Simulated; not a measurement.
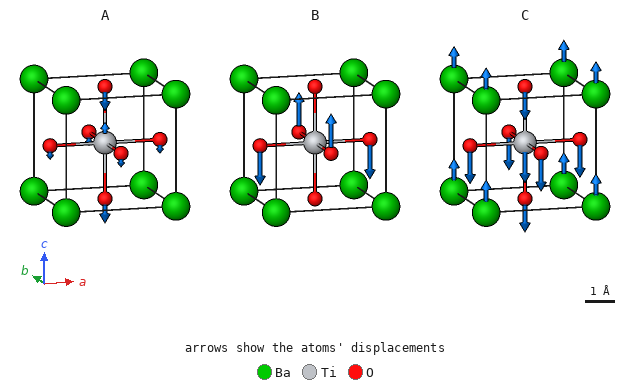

Three optical modes of crystalline BaTiO₃ (a generated structure) at a fixed volume at the zone centre, in no order (one member of each degenerate set). The blue arrows are the displacements of the atoms (eigenvector over the root of the mass), of arbitrary overall length and sign. A ball-and-stick model of the cell of the calculation, seen slightly off an axis. Only the shorter bonds are drawn.

Level of theory: DFT PBE, scalar-relativistic, plane waves, PAW. Settings: plane-wave cutoff 420 eV; k-point mesh 8 × 8 × 8; occupations fixed; no spin polarisation.

Frequencies are those without the non-analytic (LO–TO) term.

> Rank the modes by frequency, softest first.

A (244i cm⁻¹), C (164 cm⁻¹), B (280 cm⁻¹). A, T₁u: The Ba atoms hardly move; all motion is along c; it stretches short O–Ti bonds (2.01 Å); the kinetic energy is shared as O 55 %, Ti 45 %. C, T₁u: All motion is along c; the kinetic energy is shared as Ba 41 %, Ti 30 %, O 29 %. B, T₂u: The Ba and Ti atoms stay at rest; all motion is along c; atoms of one kind move against one another, with no net shift of their sublattice.

The PBE phonon run behind this needed 1.8 min on 2 threads of virtual AMD Turin (Zen 5), with a peak memory of 1.5 GiB. Launch command: `dft run input.yaml --threads 2 --pin off --max-ram 6144MiB --backend cpu --events-out ev --progress --plain --runs-dir out`. The host was shared, and the program was a development build.
